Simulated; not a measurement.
System: zincblende CuCl, space group F-43m (No. 216), 2 atoms in the primitive cell, relaxed with r2SCAN; unstrained, cubic a = 5.358 Å. The cell is sheared in the xy plane (engineering strain), and the atoms are relaxed again with r2SCAN. Points keep the names of the unstrained cell; those that the strain makes unlike carry their directions on the cubic axes x, y, z. Level of theory: PBE, built-in PAW set, no spin polarisation, no spin-orbit coupling, 8×8×8 k mesh, 420 eV cutoff.

At 0 % the lowest conduction levels at the points plotted lie 0.60 eV (Γ), 2.93 eV (L [1−1−1]/[1−11]) and 2.93 eV (L [11−1]/[111]) above the valence top at Γ.

How does each level move from −1.56 % to +3 %?

Γ stays within 0.03 eV, L [1−1−1]/[1−11] falls by 0.13 eV and L [11−1]/[111] rises by 0.12 eV. Unstrained, the L points are equivalent. At +3 % the lowest conduction level is 2.83 eV at L [1−1−1]/[1−11] and 3.00 eV at L [11−1]/[111] above the valence top, a splitting of 0.17 eV, or 56 meV for each 1 % of strain on average. The lowest is the one at Γ, over the whole range, so among these points the gap stays direct.

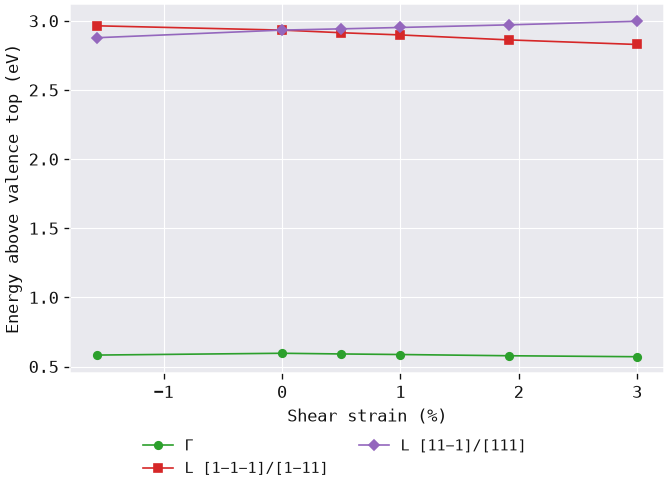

Lowest conduction level at each named k point, counted from the valence-band top at Γ.

| strain | Γ (eV) | L [1−1−1]/[1−11] (eV) | L [11−1]/[111] (eV) |
| --- | --- | --- | --- |
| −1.56 % | 0.58 | 2.96 | 2.88 |
| 0 % | 0.60 | 2.93 | 2.93 |
| +0.5 % | 0.59 | 2.91 | 2.94 |
| +1 % | 0.59 | 2.90 | 2.95 |
| +1.92 % | 0.58 | 2.86 | 2.97 |
| +3 % | 0.57 | 2.83 | 3.00 |

The strain splits the threefold valence top at Γ, and levels count from its highest part. LDA, GGA and most meta-GGA functionals understate gaps.

Run times: 6 timed runs behind this (PBE single point; inputs of 2 atoms) took 1.3 to 3.8 s of wall time each (median 1.9 s), on 4 threads of various Arm Neoverse processors (where recorded). Launch command of the longest: `dft run input.yaml --threads 4 --pin off --max-ram 3686MiB --backend cpu --events-out ev --progress --plain --runs-dir out`. Some hosts were shared, so the times are rough. The program was a development build.
